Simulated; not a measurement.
**Run report: InGaAs₂, geometry relaxation (part 1 of 2)**

InGaAs₂ (I-42d, 8 atoms in the cell), computed with DFT, r2SCAN+rVV10, plane waves, PAW, no spin polarisation.

The structure was built on a prototype by a generator; it need not be a known phase. The geometry comes from this level: PBEsol. Figures and captions count atoms from 1; the log counts them from 0 in places.

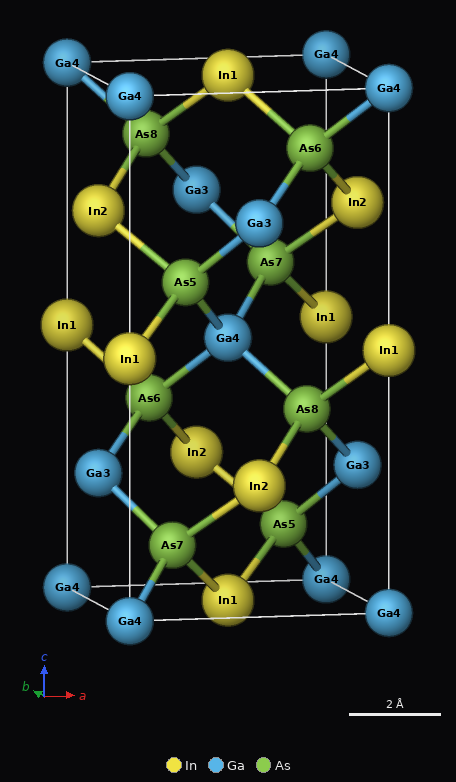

The input geometry (ball-and-stick view of the cell 2 times as large as that of the calculation, set on its symmetry axes, seen slightly off an axis; atoms are numbered from 1 in the order of the input). Near neighbours in the crystal (not all of them lie inside the picture): In has 4 As at 2.63 Å; Ga has 4 As at 2.46 Å; As has 2 Ga at 2.46 Å and 2 In at 2.63 Å.

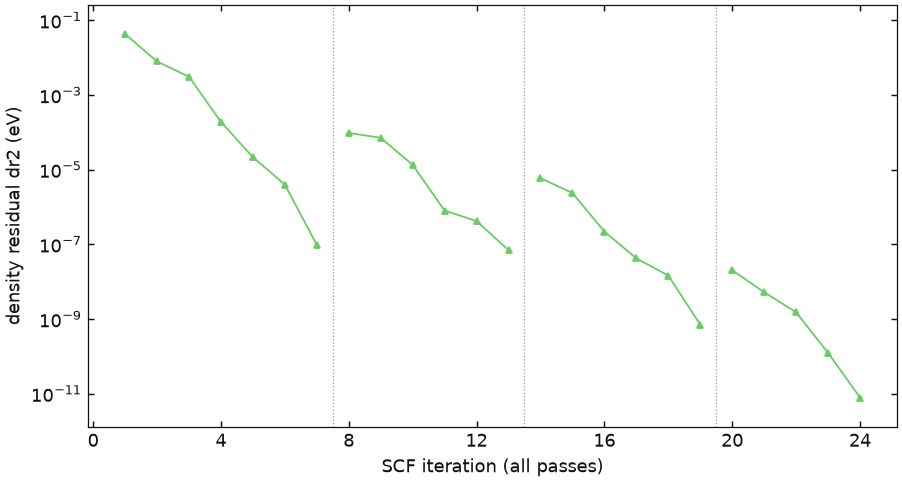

Convergence of the self-consistent field: density residual dr2 against the SCF iteration. The dotted lines part the SCF passes of the relaxation: geometry steps, rejected trials and re-solves on a re-selected basis. The passes take 7, 6, 6 and 5 iterations.

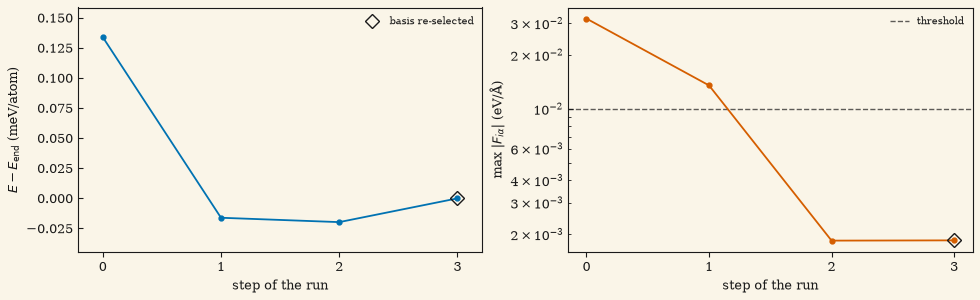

Progress of the relaxation, step by step (the first geometry is step 0 here and step 1 in the log). Over 2 geometry steps the energy falls by 0.2 meV per atom. Largest force component: 0.032 eV/Å at the start, 0.0019 eV/Å at the end. The pressure goes from −0.29 to 0.00 GPa. The atoms keep their places relative to the cell (all moves are under 0.005 Å). Cell: a = b 5.883 → 5.876 Å (−0.1 %), c 11.680 → 11.655 Å (−0.2 %). Volume −0.5 %. Among the contacts that change: Ga3–As5 2.459 → 2.453 Å. The space group stays I-42d (No. 122). A last SCF at the same geometry on a re-selected plane-wave basis shifts the energy by +0.0 meV per atom. (Atoms are counted from 1 in the order of the input.)

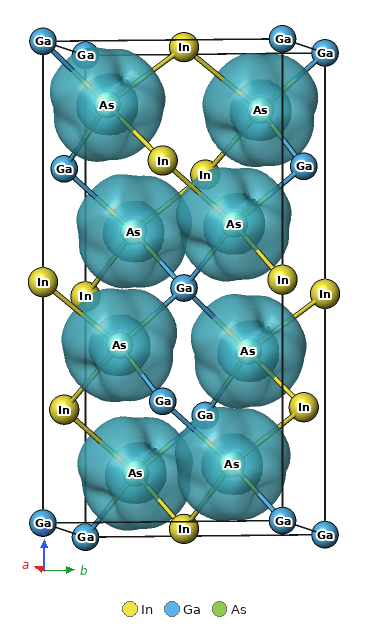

Isosurface of the ELF at 0.6 (cyan), seen at an oblique angle. Core shells and regions of very low density are left out. Sticks mark near contacts. The outline is the cell set on symmetry axes. Values along some short contacts: In–As (2.63 Å): the ELF peaks at about 0.75 between the atoms (localised, shared-pair bonding). The plotted fields are those of the smooth pseudo-waves, so they aren't physical inside the PAW spheres.

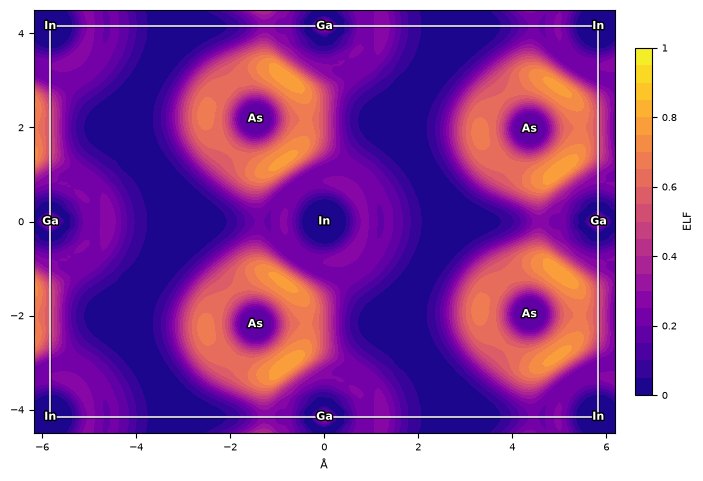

ELF on the (110) plane of the conventional cell. The section cuts through In, Ga and As sites. Ga–As (2.45 Å): the ELF peaks at about 0.80 between the atoms (a shared electron pair). In–As (2.63 Å): the ELF peaks at about 0.75 between the atoms (a shared electron pair).

The input and output of the run follow.

Input file:
```yaml
crystal:
  lattice:
    - [-2.9413927671, 2.9413927671, 5.8399539566]
    - [2.9413927671, -2.9413927671, 5.8399539566]
    - [2.9413927671, 2.9413927671, -5.8399539566]
  atoms:
    - { symbol: In, position: [0.5, 0.5, 0.0] }
    - { symbol: In, position: [0.25, 0.75, 0.5] }
    - { symbol: Ga, position: [0.75, 0.25, 0.5] }
    - { symbol: Ga, position: [0.0, 0.0, 0.0] }
    - { symbol: As, position: [0.875, 0.9001171681, 0.5251171681] }
    - { symbol: As, position: [0.0998828319, 0.625, 0.9748828319] }
    - { symbol: As, position: [0.375, 0.3498828319, 0.4748828319] }
    - { symbol: As, position: [0.6501171681, 0.125, 0.0251171681] }
kpoints:
  mp_grid: { grid: [6, 6, 6] }
hamiltonian:
  xc: r2scan
  dispersion: rvv10
scf:
  occupations: { method: fermi_dirac, width: 0.03 }
relax:
  f_tol: 0.01
  cell: {}
  max_steps: 120
output:
  write_density: true
  write_potential: true
  elf: true
  volumetric_format: npy
```

Launched with:
```bash
dft run input.yaml --threads 4 --pin off --max-ram 4608MiB --backend cpu --events-out ev --progress --plain --runs-dir out
```

The program's output:
```
Engine: dft, aarch64-unknown-linux-gnu
Pseudopotentials: kind: paw
Pseudopotential: In, paw, valence charge 13, recommended cutoff 500 eV (meta_gga), In.paw
Pseudopotential: Ga, paw, valence charge 13, recommended cutoff 500 eV (meta_gga), Ga.paw
Pseudopotential: As, paw, valence charge 15, recommended cutoff 500 eV (meta_gga), As.paw
Functional definition: r2SCAN+rVV10
  parameter k0 = 0.174
  parameter k1 = 0.065
  parameter a1 = 4.9479
  exchange = r2scan_x(k0 = k0, k1 = k1, a1 = a1)
  correlation = r2scan_c + rvv10(11.95, 0.0093)
Crystal: 8 atoms, lattice volume = 202.104 Å³
Basis set: ecut = 500 eV, 5053 PW (Γ), exchange–correlation on 240×240×240 points (64 copies of the dense FFT grid, shifted against one another)
Bands: 68, of which v1, the nominal top of the filled ones, is band 56 counted from 1 (55 counted from 0)
Symmetry: 8 space group operations
Space group: I-42d (ITA 122), of the structure as read, at distance tolerance 5.9e-5 Å
k-points: 30 of 216 (time reversal used)
Non-local potential: In, projectors of the file, l = 0: 2, l = 1: 2, l = 2: 2, l = 3: 2
Non-local potential: Ga, projectors of the file, l = 0: 2, l = 1: 2, l = 2: 3, l = 3: 1
Non-local potential: As, projectors of the file, l = 0: 2, l = 1: 2, l = 2: 3, l = 3: 1
PAW form: soft (Blöchl's): semilocal exchange-correlation on the pseudo side does not see the compensation charge
rVV10 density: all electrons in the spheres
PAW frozen core: In, regenerated for the run's functional (the file was generated under x = pbe(κ = 0.804, μ = 0.2195149727645171), c = pbe(β = 0.06672455060314922))
PAW frozen core: Ga, regenerated for the run's functional (the file was generated under x = pbe(κ = 0.804, μ = 0.2195149727645171), c = pbe(β = 0.06672455060314922))
PAW frozen core: As, regenerated for the run's functional (the file was generated under x = pbe(κ = 0.804, μ = 0.2195149727645171), c = pbe(β = 0.06672455060314922))
PAW one-centre angular grid: In, 590 points (default); XC on 289 of its mesh's 2783 points in the sphere
PAW one-centre angular grid: Ga, 590 points (default); XC on 160 Gauss nodes
PAW one-centre angular grid: As, 590 points (default); XC on 160 Gauss nodes
Initial density: superposition of atomic densities (neutral atoms: chi_scale 0, normalization atom), corrected by the library's trained network
Initial wavefunctions: pseudopotential atomic-orbital guess
Functional: x = r2scan, c = r2scan + rvv10(b = 11.95, C = 0.0093); τ floored in thin density (d = 2e-4 eV/Å³)
SCF iter   1: F=—  HF=-38254.526934 eV  |F-HF|=—  |Δ(HF+E_count)|=         —  Δρ=6.80e-3  dr2=4.27e-2  dr2_τ=2.40e-2  ethr=1.77e-3  ⟨swp⟩=6.3  Hψ=7947  notcnv=0  defer=5
preconditioner: auto → Resta (q_TF=auto, 2.473 Å⁻¹)  ε∞=3.2  [insulator: Δε(μ)=0.430 eV  Ē_g=14.978 eV  σ=0.030 eV  W_gap=1.00  n_scr=60 (ndim 8)  ℏωp=22.2 eV  f_vac=0.094  D(μ)=0.00/eV (n_scr^D=0)  ε∞_Penn≈3.2]
SCF iter   2: F=—  HF=-38254.559392 eV  |F-HF|=—  |Δ(HF+E_count)|=   3.25e-2  Δρ=2.29e-3  dr2=7.82e-3  dr2_τ=1.96e-4  ethr=3.81e-5  ⟨swp⟩=2.8  Hψ=4309  notcnv=0  defer=177
SCF iter   3: F=—  HF=-38254.558877 eV  |F-HF|=—  |Δ(HF+E_count)|=   5.15e-4  Δρ=1.52e-3  dr2=3.06e-3  dr2_τ=3.75e-5  ethr=6.98e-6  ⟨swp⟩=2.0  Hψ=2163  notcnv=0  defer=177
SCF iter   4: F=—  HF=-38254.559017 eV  |F-HF|=—  |Δ(HF+E_count)|=   1.40e-4  Δρ=2.49e-4  dr2=1.89e-4  dr2_τ=2.87e-6  ethr=2.73e-6  ⟨swp⟩=2.0  Hψ=2837  notcnv=0  defer=177
SCF iter   5: F=—  HF=-38254.559034 eV  |F-HF|=—  |Δ(HF+E_count)|=   1.68e-5  Δρ=8.75e-5  dr2=2.14e-5  dr2_τ=3.57e-7  ethr=1.69e-7  ⟨swp⟩=2.0  Hψ=3543  notcnv=0  defer=177
SCF iter   6: F=—  HF=-38254.559000 eV  |F-HF|=—  |Δ(HF+E_count)|=   3.31e-5  Δρ=4.10e-5  dr2=3.96e-6  dr2_τ=6.53e-8  ethr=1.91e-8  ⟨swp⟩=2.0  Hψ=3543  notcnv=0  defer=177
SCF iter   7: F=-38254.559002 eV  HF=-38254.559002 eV  |F-HF|=4.84e-8  |Δ(HF+E_count)|=   1.37e-6  Δρ=6.63e-6  dr2=9.66e-8  dr2_τ=1.52e-9  ethr=8.93e-11  ⟨swp⟩=6.8  Hψ=12982  notcnv=0
SCF 1 converged in 7 iterations: F = -38254.559002 eV  dr2 = 9.66e-8
  greatest PAW one-centre occupation: 0.999 electrons in one spin orbital (limit 2), on the As atom at site 7 (counted from 0), in its partial waves of l = 2
relax step   1: F+E_penalty+E_count = -38254.55900192 eV  Δ(F+E_penalty+E_count) = +0.000e0 eV  max|allowed force component| = 3.193e-2 eV/Å  Δτ_max = 0.0000 Å  P = -0.294 GPa  Ω = 202.104 Å³  (7 SCF iters, dr2 threshold 1.00e-7 eV, accepted)
Crystal: 8 atoms, lattice volume = 201.096 Å³
Basis set: ecut = 500 eV, 5029 PW (Γ), exchange–correlation on 240×240×240 points (64 copies of the dense FFT grid, shifted against one another)
rVV10 density: all electrons in the spheres
Initial density: handed on by an earlier stage of this run
Initial wavefunctions: those handed on with the density
iter 1 solved again at ethr=1.10e-7 eV; its pass at ethr=3.10e-3 eV (dr2=1.23e-4 eV) is discarded
SCF iter   1: F=—  HF=-38254.558942 eV  |F-HF|=—  |Δ(HF+E_count)|=         —  Δρ=1.87e-4  dr2=9.55e-5  dr2_τ=3.98e-4  ethr=1.10e-7  ⟨swp⟩=3.0  Hψ=8602  notcnv=0
preconditioner: auto → Resta (q_TF=auto, 2.475 Å⁻¹)  ε∞=3.2  [insulator: Δε(μ)=0.507 eV  Ē_g=14.922 eV  σ=0.030 eV  W_gap=1.00  n_scr=60 (ndim 8)  ℏωp=22.2 eV  f_vac=0.082  D(μ)=0.00/eV (n_scr^D=0)  ε∞_Penn≈3.2]
SCF iter   2: F=—  HF=-38254.560211 eV  |F-HF|=—  |Δ(HF+E_count)|=   1.27e-3  Δρ=1.56e-4  dr2=7.07e-5  dr2_τ=4.08e-7  ethr=8.52e-8  ⟨swp⟩=2.5  Hψ=3161  notcnv=0
SCF iter   3: F=—  HF=-38254.560203 eV  |F-HF|=—  |Δ(HF+E_count)|=   7.68e-6  Δρ=7.09e-5  dr2=1.33e-5  dr2_τ=1.42e-7  ethr=6.31e-8  ⟨swp⟩=2.0  Hψ=2418  notcnv=0
SCF iter   4: F=—  HF=-38254.560204 eV  |F-HF|=—  |Δ(HF+E_count)|=   9.31e-7  Δρ=2.65e-5  dr2=7.96e-7  dr2_τ=1.72e-8  ethr=1.19e-8  ⟨swp⟩=2.0  Hψ=3720  notcnv=0
SCF iter   5: F=—  HF=-38254.560203 eV  |F-HF|=—  |Δ(HF+E_count)|=   7.87e-7  Δρ=1.33e-5  dr2=4.16e-7  dr2_τ=4.35e-9  ethr=2.34e-10  ⟨swp⟩=8.6  Hψ=15470  notcnv=0
SCF iter   6: F=-38254.560203 eV  HF=-38254.560203 eV  |F-HF|=3.96e-8  |Δ(HF+E_count)|=   4.08e-8  Δρ=5.13e-6  dr2=6.97e-8  dr2_τ=4.75e-10  ethr=2.34e-10  ⟨swp⟩=8.0  Hψ=11872  notcnv=0
SCF 2 converged in 6 iterations: F = -38254.560203 eV  dr2 = 6.97e-8
  greatest PAW one-centre occupation: 0.999 electrons in one spin orbital (limit 2), on the As atom at site 6 (counted from 0), in its partial waves of l = 2
relax step   2: F+E_penalty+E_count = -38254.56020321 eV  Δ(F+E_penalty+E_count) = -1.201e-3 eV  max|allowed force component| = 1.354e-2 eV/Å  Δτ_max = 0.0022 Å  P = +0.034 GPa  Ω = 201.096 Å³  energy of the carried Pulay correction = +1.604e-4 eV  (6 SCF iters, dr2 threshold 2.62e-7 eV, accepted)
Crystal: 8 atoms, lattice volume = 201.194 Å³
rVV10 density: all electrons in the spheres
iter 1 solved again at ethr=5.39e-9 eV; its pass at ethr=3.10e-3 eV (dr2=6.04e-6 eV) is discarded
SCF iter   1: F=—  HF=-38254.560205 eV  |F-HF|=—  |Δ(HF+E_count)|=         —  Δρ=6.72e-5  dr2=5.91e-6  dr2_τ=2.05e-5  ethr=5.39e-9  ⟨swp⟩=3.0  Hψ=8200  notcnv=0
preconditioner: auto → Resta (q_TF=auto, 2.475 Å⁻¹)  ε∞=3.2  [insulator: Δε(μ)=0.513 eV  Ē_g=14.918 eV  σ=0.030 eV  W_gap=1.00  n_scr=60 (ndim 8)  ℏωp=22.2 eV  f_vac=0.083  D(μ)=0.00/eV (n_scr^D=0)  ε∞_Penn≈3.2]
SCF iter   2: F=—  HF=-38254.560232 eV  |F-HF|=—  |Δ(HF+E_count)|=   2.62e-5  Δρ=4.15e-5  dr2=2.34e-6  dr2_τ=2.90e-8  ethr=5.27e-9  ⟨swp⟩=2.0  Hψ=2771  notcnv=0
SCF iter   3: F=—  HF=-38254.560232 eV  |F-HF|=—  |Δ(HF+E_count)|=   4.67e-7  Δρ=9.08e-6  dr2=2.19e-7  dr2_τ=1.13e-8  ethr=2.09e-9  ⟨swp⟩=2.0  Hψ=2520  notcnv=0
SCF iter   4: F=—  HF=-38254.560232 eV  |F-HF|=—  |Δ(HF+E_count)|=   5.68e-9  Δρ=4.70e-6  dr2=4.18e-8  dr2_τ=5.92e-10  ethr=1.95e-10  ⟨swp⟩=2.0  Hψ=3174  notcnv=0
SCF iter   5: F=—  HF=-38254.560232 eV  |F-HF|=—  |Δ(HF+E_count)|=  6.84e-10  Δρ=2.36e-6  dr2=1.45e-8  dr2_τ=1.42e-10  ethr=1.02e-11  ⟨swp⟩=7.0  Hψ=10899  notcnv=0
SCF iter   6: F=-38254.560232 eV  HF=-38254.560232 eV  |F-HF|=5.09e-11  |Δ(HF+E_count)|=  7.49e-10  Δρ=5.92e-7  dr2=7.02e-10  dr2_τ=9.97e-12  ethr=1.02e-11  ⟨swp⟩=7.0  Hψ=10313  notcnv=0
SCF 3 converged in 6 iterations: F = -38254.560232 eV  dr2 = 7.02e-10
relax step   3: F+E_penalty+E_count = -38254.56023216 eV  Δ(F+E_penalty+E_count) = -2.895e-5 eV  max|allowed force component| = 1.847e-3 eV/Å  Δτ_max = 0.0015 Å  P = -0.002 GPa  Ω = 201.194 Å³  energy of the carried Pulay correction = +1.447e-4 eV  (6 SCF iters, dr2 threshold 1.15e-8 eV, accepted)
rVV10 density: all electrons in the spheres
Initial wavefunctions: pseudopotential atomic-orbital guess (no wavefunctions were taken with the density)
iter 1 solved again at ethr=1.39e-7 eV; its pass at ethr=3.10e-3 eV (dr2=1.56e-4 eV) is discarded
```

Timing: the r2SCAN+rVV10 relaxation behind this (8 atoms in its input) needed 2 min of wall time on 4 threads of Arm Neoverse V1, with a peak memory of 1.6 GiB. The host was shared, so the time is rough. The program was a development build.
